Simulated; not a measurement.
Consider CePb₃.

```
Ce Pb
1.0
     4.89137    0.00000    0.00000
     0.00000    4.89137    0.00000
     0.00000    0.00000    4.89137
Ce Pb
1 3
Cartesian
  0.0000 0.0000 0.0000
  0.0000 2.4457 2.4457
  2.4457 0.0000 2.4457
  2.4457 2.4457 0.0000
```

Space group Pm-3m; built by placing these elements on a known structure type; computed without spin polarisation; no Hubbard U on the f states and no spin–orbit coupling.

Method: DFT, PAW plane waves, PBE.

Q: What can the converged valence pseudo-density and electron localisation function tell about the bonding?

A: Ce–Pb (3.46 Å): the density is about 0.13 e/Å³ at the midpoint; the ELF is about 0.20 at the midpoint (no shared electron pair shows on this line).
Bader's partition of the density gives Ce +1.21 and Pb −0.40 e.

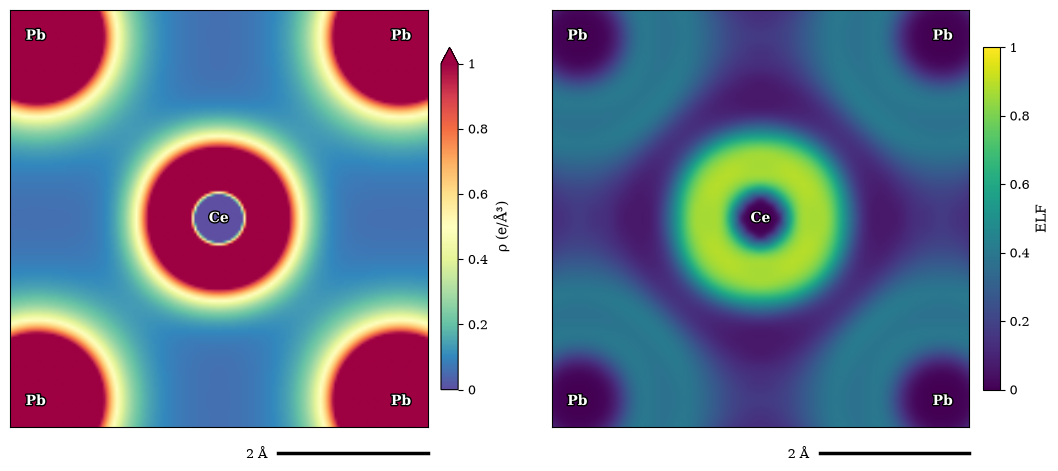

Computed valence pseudo-density and electron localisation function on the (100) plane of the conventional cell, in this order. 

In a PAW calculation such maps are meaningful between the atoms, not at the nuclei.

Timing: the run behind this (4 atoms in its input) took 33 s of wall time on one thread (processor not recorded). Command: `dft run input.yaml --threads 1 --pin off --max-ram 2560MiB --backend cpu --events-out ev --progress --plain --runs-dir out`. The program was a development build.
